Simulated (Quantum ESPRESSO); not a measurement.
# Run report: BN, relaxation of cell and atoms (part 1 of 2)

- system: BN (F-43m, 2 atoms in the cell)
- method: Kohn-Sham DFT of a periodic cell, PBE, SSSP 1.3 efficiency PBE, no spin polarisation (Quantum ESPRESSO 7.5)

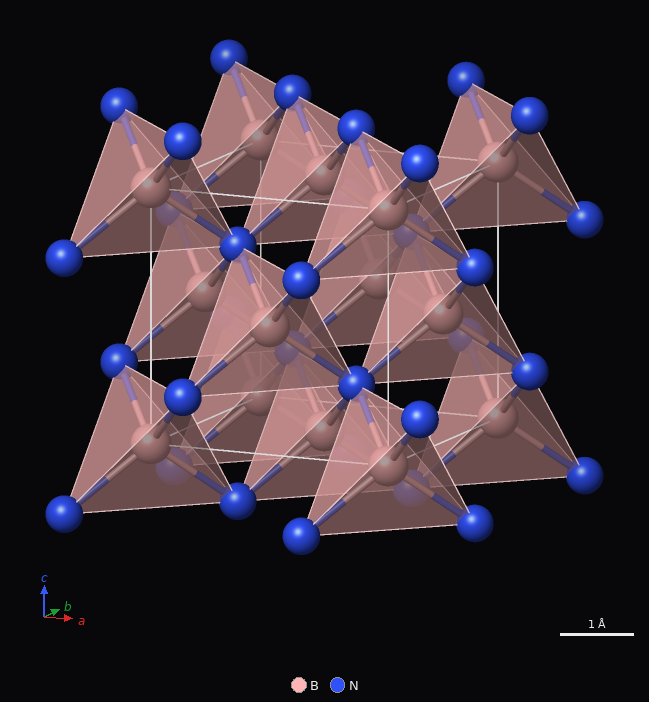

Figure 1. The structure (polyhedral view of the cell 4 times as large as that of the calculation, set on its symmetry axes, seen at an oblique angle; polyhedra are completed across the faces of the cell).

## Summary

| quantity | value |
| --- | --- |
| outcome | converged |
| space group (tolerance 0.01 Å) | F-43m (216) |
| electrons treated | 8 |
| free energy | −363.5513 eV |
| gap on the k-point mesh | 4.67 eV |
| pressure | 99.70 GPa |
| final volume | 9.81 Å³ |
| largest force (length of the vector) at the end | under 0.001 eV/Å |
| final cell | a = 2.403 Å, b = 2.403 Å, c = 2.403 Å, α = 60.00°, β = 60.00°, γ = 60.00° |
| hardware | 1 thread of AMD EPYC (Zen 3), 200 GiB of memory available, shared host |
| wall time | 54 s |
| peak memory | 0.05 GiB |

The cell is under a pressure of 100 GPa at this level, so it is not at its volume of zero pressure.

## Input
```
&CONTROL
  calculation = 'vc-relax'
  prefix = 'pwscf'
  outdir = './tmp'
  pseudo_dir = './pseudo'
  tprnfor = .true.
  tstress = .true.
  disk_io = 'low'
  nstep = 40
  forc_conv_thr = 0.0004
  etot_conv_thr = 1d-05
/
&SYSTEM
  ibrav = 0
  nat = 2
  ntyp = 2
  ecutwfc = 60
  ecutrho = 480
  nbnd = 9
  occupations = 'fixed'
/
&ELECTRONS
  conv_thr = 4d-10
  electron_maxstep = 120
  mixing_beta = 0.5
/
&IONS
  ion_dynamics = 'bfgs'
/
&CELL
  cell_dynamics = 'bfgs'
  press = 1000
  press_conv_thr = 0.3
/
ATOMIC_SPECIES
B     10.8100 b_pbe_v1.4.uspp.F.UPF
N     14.0070 N.pbe-n-radius_5.UPF
CELL_PARAMETERS angstrom
   0.0000000000    1.8075000000    1.8075000000
   1.8075000000    0.0000000000    1.8075000000
   1.8075000000    1.8075000000    0.0000000000
ATOMIC_POSITIONS crystal
B      0.0000000000    0.0000000000    0.0000000000
N      0.2500000000    0.2500000000    0.2500000000
K_POINTS automatic
16 16 16 0 0 0
```

Run as:
```bash
OMP_NUM_THREADS=1 pw.x -in pw.in > pw.out
```

## The program's output
```
This program is part of the open-source Quantum ESPRESSO suite
     for quantum simulation of materials; please cite
         "P. Giannozzi et al., J. Phys.:Condens. Matter 21 395502 (2009);
         "P. Giannozzi et al., J. Phys.:Condens. Matter 29 465901 (2017);
         "P. Giannozzi et al., J. Chem. Phys. 152 154105 (2020);
          URL
     in publications or presentations arising from this work. More details at

     Message from routine setup:
     using ibrav=0 with symmetry is DISCOURAGED, use correct ibrav instead

     G-vector sticks info
     --------------------
     sticks:   dense  smooth     PW     G-vecs:    dense   smooth      PW
     Sum         769     379    121                14163     5029     941

     Using Slab Decomposition

     bravais-lattice index     =            0
     lattice parameter (alat)  =       4.8305  a.u.
     unit-cell volume          =      79.7006 (a.u.)^3
     number of atoms/cell      =            2
     number of atomic types    =            2
     number of electrons       =         8.00
     number of Kohn-Sham states=            9
     kinetic-energy cutoff     =      60.0000  Ry
     charge density cutoff     =     480.0000  Ry
     scf convergence threshold =      4.0E-10
     mixing beta               =       0.5000
     number of iterations used =            8  plain     mixing
     energy convergence thresh.=      1.0E-05
     force convergence thresh. =      4.0E-04
     press convergence thresh. =      3.0E-01
     Exchange-correlation= PBE
                           (   1   4   3   4   0   0   0)
     nstep                     =           40

     celldm(1)=   4.830501  celldm(2)=   0.000000  celldm(3)=   0.000000
     celldm(4)=   0.000000  celldm(5)=   0.000000  celldm(6)=   0.000000

     crystal axes: (cart. coord. in units of alat)
               a(1) = (   0.000000   0.707107   0.707107 )
               a(2) = (   0.707107   0.000000   0.707107 )
               a(3) = (   0.707107   0.707107   0.000000 )

     reciprocal axes: (cart. coord. in units 2 pi/alat)
               b(1) = ( -0.707107  0.707107  0.707107 )
               b(2) = (  0.707107 -0.707107  0.707107 )
               b(3) = (  0.707107  0.707107 -0.707107 )

     PseudoPot. # 1 for B  read from file:
     b_pbe_v1.4.uspp.F.UPF
     Pseudo is Ultrasoft + core correction, Zval =  3.0
     Generated by new atomic code, or converted to UPF format
     Using radial grid of  781 points,  4 beta functions with:
                l(1) =   0
                l(2) =   0
                l(3) =   1
                l(4) =   1
     Q(r) pseudized with  8 coefficients,  rinner =    1.100   1.100   1.100

     PseudoPot. # 2 for N  read from file:
     N.pbe-n-radius_5.UPF
     Pseudo is Ultrasoft + core correction, Zval =  5.0
     Generated using "atomic" code by A. Dal Corso  v.5.1
     Using radial grid of 1085 points,  4 beta functions with:
                l(1) =   0
                l(2) =   0
                l(3) =   1
                l(4) =   1
     Q(r) pseudized with 0 coefficients

     atomic species   valence    mass     pseudopotential
     B                 3.00    10.81000     B ( 1.00)
     N                 5.00    14.00700     N ( 1.00)

     24 Sym. Ops. (no inversion) found

   Cartesian axes

     site n.     atom                  positions (alat units)
         1        B      tau(   1) = (   0.0000000   0.0000000   0.0000000  )
         2        N      tau(   2) = (   0.3535534   0.3535534   0.3535534  )

     number of k points=   145

     Number of k-points >= 100: set verbosity='high' to print them.

     Dense  grid:    14163 G-vectors     FFT dimensions: (  36,  36,  36)

     Smooth grid:     5029 G-vectors     FFT dimensions: (  24,  24,  24)

     Initial potential from superposition of free atoms

     starting charge       7.9997, renormalised to       8.0000
     Starting wfcs are    8 randomized atomic wfcs +    1 random wfcs

     Self-consistent Calculation

     iteration #  1     ecut=    60.00 Ry     beta= 0.50
     Davidson diagonalization with overlap
     ethr =  1.00E-02,  avg # of iterations =  5.2

     total energy              =     -26.72103448 Ry
     estimated scf accuracy    <       0.21293482 Ry

     iteration #  2     ecut=    60.00 Ry     beta= 0.50
     Davidson diagonalization with overlap
     ethr =  2.66E-03,  avg # of iterations =  1.1

     total energy              =     -26.75857909 Ry
     estimated scf accuracy    <       0.02140412 Ry

     iteration #  3     ecut=    60.00 Ry     beta= 0.50
     Davidson diagonalization with overlap
     ethr =  2.68E-04,  avg # of iterations =  1.5

     total energy              =     -26.76110114 Ry
     estimated scf accuracy    <       0.00319071 Ry

     iteration #  4     ecut=    60.00 Ry     beta= 0.50
     Davidson diagonalization with overlap
     ethr =  3.99E-05,  avg # of iterations =  2.0

     total energy              =     -26.76143535 Ry
     estimated scf accuracy    <       0.00004915 Ry

     iteration #  5     ecut=    60.00 Ry     beta= 0.50
     Davidson diagonalization with overlap
     ethr =  6.14E-07,  avg # of iterations =  4.0

     total energy              =     -26.76146780 Ry
     estimated scf accuracy    <       0.00000897 Ry

     iteration #  6     ecut=    60.00 Ry     beta= 0.50
     Davidson diagonalization with overlap
     ethr =  1.12E-07,  avg # of iterations =  1.3

     total energy              =     -26.76146968 Ry
     estimated scf accuracy    <       0.00000007 Ry

     iteration #  7     ecut=    60.00 Ry     beta= 0.50
     Davidson diagonalization with overlap
     ethr =  8.27E-10,  avg # of iterations =  3.7

     total energy              =     -26.76146976 Ry
     estimated scf accuracy    <       0.00000010 Ry

     iteration #  8     ecut=    60.00 Ry     beta= 0.50
     Davidson diagonalization with overlap
     ethr =  8.27E-10,  avg # of iterations =  1.2

     End of self-consistent calculation

     Number of k-points >= 100: set verbosity='high' to print the bands.

     highest occupied, lowest unoccupied level (ev):    11.1448   15.6260

!    total energy              =     -26.76146977 Ry
     estimated scf accuracy    <          2.9E-10 Ry

     The total energy is the sum of the following terms:
     one-electron contribution =       4.58530209 Ry
     hartree contribution      =       3.60739214 Ry
     xc contribution           =      -8.61337810 Ry
     ewald contribution        =     -26.34078590 Ry

     convergence has been achieved in   8 iterations

     Forces acting on atoms (cartesian axes, Ry/au):

     atom    1 type  1   force =     0.00000000   -0.00000000    0.00000000
     atom    2 type  2   force =    -0.00000000    0.00000000   -0.00000000

     Total force =     0.000000     Total SCF correction =     0.000000

     Computing stress (Cartesian axis) and pressure

          total   stress  (Ry/bohr**3)                   (kbar)     P=       16.37
   0.00011125   0.00000000   0.00000000           16.37        0.00        0.00
   0.00000000   0.00011125  -0.00000000            0.00       16.37       -0.00
   0.00000000  -0.00000000   0.00011125            0.00       -0.00       16.37

     BFGS Geometry Optimization
     Energy error            =      3.0E-01 Ry
     Gradient error          =      8.7E-33 Ry/Bohr
     Cell gradient error     =      9.8E+02 kbar

     number of scf cycles    =   1
     number of bfgs steps    =   0

     enthalpy           new  =     -26.2196761998 Ry

     new trust radius        =       0.2984742251 bohr
     new conv_thr            =       0.0000000004 Ry

     new unit-cell volume =     46.04028 a.u.^3 (     6.82247 Ang^3 )
     density =      6.04028 g/cm^3

CELL_PARAMETERS (angstrom)
   0.000000000   1.505348756   1.505348756
   1.505348756   0.000000000   1.505348756
   1.505348756   1.505348756  -0.000000000

ATOMIC_POSITIONS (crystal)
B               -0.0000000000        0.0000000000       -0.0000000000
N                0.2500000000        0.2500000000        0.2500000000

     NEW-OLD atomic charge density approx. for the potential
     New effective cutoffs (rho, wfc):  687.87   86.50

     Self-consistent Calculation

     iteration #  1     ecut=    60.00 Ry     beta= 0.50
     Davidson diagonalization with overlap
     ethr =  1.00E-06,  avg # of iterations =  8.3

     total energy              =     -26.34100188 Ry
     estimated scf accuracy    <       0.03172222 Ry

     iteration #  2     ecut=    60.00 Ry     beta= 0.50
     Davidson diagonalization with overlap
     ethr =  3.97E-04,  avg # of iterations =  1.0

     total energy              =     -26.34229851 Ry
     estimated scf accuracy    <       0.00378516 Ry

     iteration #  3     ecut=    60.00 Ry     beta= 0.50
     Davidson diagonalization with overlap
     ethr =  4.73E-05,  avg # of iterations =  1.9

     total energy              =     -26.34267407 Ry
     estimated scf accuracy    <       0.00018329 Ry

     iteration #  4     ecut=    60.00 Ry     beta= 0.50
     Davidson diagonalization with overlap
     ethr =  2.29E-06,  avg # of iterations =  1.5

     total energy              =     -26.34269790 Ry
     estimated scf accuracy    <       0.00000548 Ry

     iteration #  5     ecut=    60.00 Ry     beta= 0.50
     Davidson diagonalization with overlap
     ethr =  6.86E-08,  avg # of iterations =  2.4

     total energy              =     -26.34270004 Ry
     estimated scf accuracy    <       0.00000078 Ry

     iteration #  6     ecut=    60.00 Ry     beta= 0.50
     Davidson diagonalization with overlap
     ethr =  9.73E-09,  avg # of iterations =  1.7

     total energy              =     -26.34270022 Ry
     estimated scf accuracy    <          2.0E-09 Ry

     iteration #  7     ecut=    60.00 Ry     beta= 0.50
     Davidson diagonalization with overlap
     ethr =  2.47E-11,  avg # of iterations =  4.0

     total energy              =     -26.34270022 Ry
     estimated scf accuracy    <          1.2E-09 Ry

     iteration #  8     ecut=    60.00 Ry     beta= 0.50
     Davidson diagonalization with overlap
     ethr =  1.56E-11,  avg # of iterations =  1.1

     End of self-consistent calculation

     Number of k-points >= 100: set verbosity='high' to print the bands.

     highest occupied, lowest unoccupied level (ev):    22.2839   27.2476

!    total energy              =     -26.34270022 Ry
     estimated scf accuracy    <          3.3E-11 Ry

     The total energy is the sum of the following terms:
     one-electron contribution =      12.20334181 Ry
     hartree contribution      =       2.66003562 Ry
     xc contribution           =      -9.57821020 Ry
     ewald contribution        =     -31.62786745 Ry

     convergence has been achieved in   8 iterations

     Forces acting on atoms (cartesian axes, Ry/au):

     atom    1 type  1   force =     0.00000000    0.00000000   -0.00000000
     atom    2 type  2   force =    -0.00000000   -0.00000000    0.00000000

     Total force =     0.000000     Total SCF correction =     0.000000

     Computing stress (Cartesian axis) and pressure

          total   stress  (Ry/bohr**3)                   (kbar)     P=     5527.76
   0.03757697   0.00000000  -0.00000000         5527.76        0.00       -0.00
   0.00000000   0.03757697  -0.00000000            0.00     5527.76       -0.00
  -0.00000000  -0.00000000   0.03757697           -0.00       -0.00     5527.76

     Energy error            =      1.9E-01 Ry
     Gradient error          =      6.3E-32 Ry/Bohr
     Cell gradient error     =      4.5E+03 kbar

     number of scf cycles    =   2
     number of bfgs steps    =   1

     enthalpy           old  =     -26.2196761998 Ry
     enthalpy           new  =     -26.0297247427 Ry

     CASE: enthalpy          _new > enthalpy          _old

     new trust radius        =       0.0796110782 bohr
     new conv_thr            =       0.0000000004 Ry

     new unit-cell volume =     68.58007 a.u.^3 (    10.16252 Ang^3 )
     density =      4.05506 g/cm^3

CELL_PARAMETERS (angstrom)
   0.000000000   1.719189642   1.719189642
   1.719189642   0.000000000   1.719189642
   1.719189642   1.719189642  -0.000000000

ATOMIC_POSITIONS (crystal)
B               -0.0000000000        0.0000000000       -0.0000000000
N                0.2500000000        0.2500000000        0.2500000000

     NEW-OLD atomic charge density approx. for the potential
     New effective cutoffs (rho, wfc):  527.39   66.32

     Self-consistent Calculation

     iteration #  1     ecut=    60.00 Ry     beta= 0.50
     Davidson diagonalization with overlap
     ethr =  1.00E-06,  avg # of iterations =  9.5

     total energy              =     -26.73313904 Ry
     estimated scf accuracy    <       0.01462882 Ry

     iteration #  2     ecut=    60.00 Ry     beta= 0.50
     Davidson diagonalization with overlap
     ethr =  1.83E-04,  avg # of iterations =  1.0

     total energy              =     -26.73471114 Ry
     estimated scf accuracy    <       0.00182857 Ry

     iteration #  3     ecut=    60.00 Ry     beta= 0.50
     Davidson diagonalization with overlap
     ethr =  2.29E-05,  avg # of iterations =  1.5

     total energy              =     -26.73493843 Ry
     estimated scf accuracy    <       0.00022449 Ry

     iteration #  4     ecut=    60.00 Ry     beta= 0.50
     Davidson diagonalization with overlap
     ethr =  2.81E-06,  avg # of iterations =  2.3

     total energy              =     -26.73498318 Ry
     estimated scf accuracy    <       0.00000577 Ry

     iteration #  5     ecut=    60.00 Ry     beta= 0.50
     Davidson diagonalization with overlap
     ethr =  7.21E-08,  avg # of iterations =  2.2

     total energy              =     -26.73498570 Ry
     estimated scf accuracy    <       0.00000043 Ry

     iteration #  6     ecut=    60.00 Ry     beta= 0.50
     Davidson diagonalization with overlap
     ethr =  5.38E-09,  avg # of iterations =  2.7

     total energy              =     -26.73498588 Ry
     estimated scf accuracy    <       0.00000001 Ry

     iteration #  7     ecut=    60.00 Ry     beta= 0.50
     Davidson diagonalization with overlap
     ethr =  1.35E-10,  avg # of iterations =  2.7

     End of self-consistent calculation

     Number of k-points >= 100: set verbosity='high' to print the bands.

     highest occupied, lowest unoccupied level (ev):    13.7072   18.3436

!    total energy              =     -26.73498588 Ry
     estimated scf accuracy    <          1.5E-10 Ry

     The total energy is the sum of the following terms:
     one-electron contribution =       6.47848713 Ry
     hartree contribution      =       3.33021541 Ry
     xc contribution           =      -8.84984397 Ry
     ewald contribution        =     -27.69384446 Ry

     convergence has been achieved in   7 iterations

     Forces acting on atoms (cartesian axes, Ry/au):

     atom    1 type  1   force =     0.00000000    0.00000000    0.00000000
     atom    2 type  2   force =     0.00000000    0.00000000    0.00000000

     Total force =     0.000000     Total SCF correction =     0.000000

     Computing stress (Cartesian axis) and pressure

          total   stress  (Ry/bohr**3)                   (kbar)     P=      766.48
   0.00521043  -0.00000000   0.00000000          766.48       -0.00        0.00
  -0.00000000   0.00521043  -0.00000000           -0.00      766.48       -0.00
   0.00000000  -0.00000000   0.00521043            0.00       -0.00      766.48

     Energy error            =      4.9E-02 Ry
     Gradient error          =      0.0E+00 Ry/Bohr
     Cell gradient error     =      2.3E+02 kbar

     number of scf cycles    =   3
     number of bfgs steps    =   1

     enthalpy           old  =     -26.2196761998 Ry
     enthalpy           new  =     -26.2687880075 Ry

     CASE: enthalpy          _new < enthalpy          _old

     new trust radius        =       0.0232703177 bohr
     new conv_thr            =            4.0E-12 Ry

     new unit-cell volume =     65.72987 a.u.^3 (     9.74016 Ang^3 )
     density =      4.23089 g/cm^3

CELL_PARAMETERS (angstrom)
  -0.000000000   1.695035193   1.695035193
   1.695035193  -0.000000000   1.695035193
   1.695035193   1.695035193  -0.000000000

ATOMIC_POSITIONS (crystal)
B               -0.0000000000        0.0000000000       -0.0000000000
N                0.2500000000        0.2500000000        0.2500000000

     NEW-OLD atomic charge density approx. for the potential
     New effective cutoffs (rho, wfc):  542.53   68.22

     Self-consistent Calculation

     iteration #  1     ecut=    60.00 Ry     beta= 0.50
     Davidson diagonalization with overlap
     ethr =  1.00E-06,  avg # of iterations =  5.0

     total energy              =     -26.71741429 Ry
     estimated scf accuracy    <       0.00018044 Ry

     iteration #  2     ecut=    60.00 Ry     beta= 0.50
     Davidson diagonalization with overlap
     ethr =  2.26E-06,  avg # of iterations =  1.0

     total energy              =     -26.71742437 Ry
     estimated scf accuracy    <       0.00002460 Ry

     iteration #  3     ecut=    60.00 Ry     beta= 0.50
     Davidson diagonalization with overlap
     ethr =  3.08E-07,  avg # of iterations =  1.7

     total energy              =     -26.71742708 Ry
     estimated scf accuracy    <       0.00000166 Ry

     iteration #  4     ecut=    60.00 Ry     beta= 0.50
     Davidson diagonalization with overlap
     ethr =  2.07E-08,  avg # of iterations =  2.0

     total energy              =     -26.71742755 Ry
     estimated scf accuracy    <       0.00000007 Ry

     iteration #  5     ecut=    60.00 Ry     beta= 0.50
     Davidson diagonalization with overlap
     ethr =  8.55E-10,  avg # of iterations =  2.3

     total energy              =     -26.71742757 Ry
     estimated scf accuracy    <          5.4E-09 Ry

     iteration #  6     ecut=    60.00 Ry     beta= 0.50
     Davidson diagonalization with overlap
     ethr =  6.79E-11,  avg # of iterations =  2.8

     total energy              =     -26.71742758 Ry
     estimated scf accuracy    <          7.9E-10 Ry

     iteration #  7     ecut=    60.00 Ry     beta= 0.50
     Davidson diagonalization with overlap
     ethr =  9.89E-12,  avg # of iterations =  1.8
```
